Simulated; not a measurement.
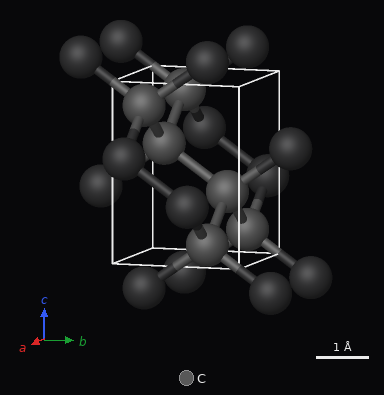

View slightly off an axis, drawn as a ball-and-stick model. The lines enclose the conventional unit cell; boundary atoms appear with their images. Bonds that leave the box are completed with the atoms at their other ends, in fainter colours.

C, space group Imma (No. 74), a = 2.457 Å, b = 2.578 Å, c = 3.560 Å, α = 90.00°, β = 90.00°, γ = 90.00°. Its origin is a structure type filled with this element by a generator (whether the element takes this form wasn't checked). The cell was then strained or its atoms displaced on purpose. It went into a calculation with the program.

This one geometry was computed with an electronic-structure code (DFT, plane waves, PAW) at three levels of theory: HSE06, r2SCAN and PBE. It was relaxed with r2SCAN and then strained.

Q: Which level gives the highest pressure at this volume, and what does that say about its equilibrium volume?

A: Highest: PBE (5.4 GPa), which points to the largest equilibrium volume. Lowest, with the smallest volume: HSE06 (-4.6 GPa). Levels within 0.5 GPa of each other can't be told apart.

Q: How does the band gap change with the level of theory?

A: PBE: a gap of 3.78 eV, indirect; r2SCAN: a gap of 4.00 eV, indirect; HSE06: a gap of 4.92 eV, indirect.

Q: Collect the results in a table.

A:
| level | cutoff (eV) | k-mesh of the run's cell | gap (eV) | pressure (GPa) |
| --- | --- | --- | --- | --- |
| HSE06 | 420 | 8×8×8 | 4.92 | -4.6 |
| r2SCAN | 500 | 12×12×12 | 4.00 | 1.2 |
| PBE | 420 | 12×12×12 | 3.78 | 5.4 |

Gaps are taken on the k-mesh, the band path or extra points of each run.

Wall-clock times with 2 atoms in the input: PBE single point, 0.67 s; r2SCAN single point, 1.2 s; HSE06 single point, 8.2 s. They ran on 4 threads (processor not recorded). The times give a sense of scale, and aren't a controlled comparison. The program was a development build.
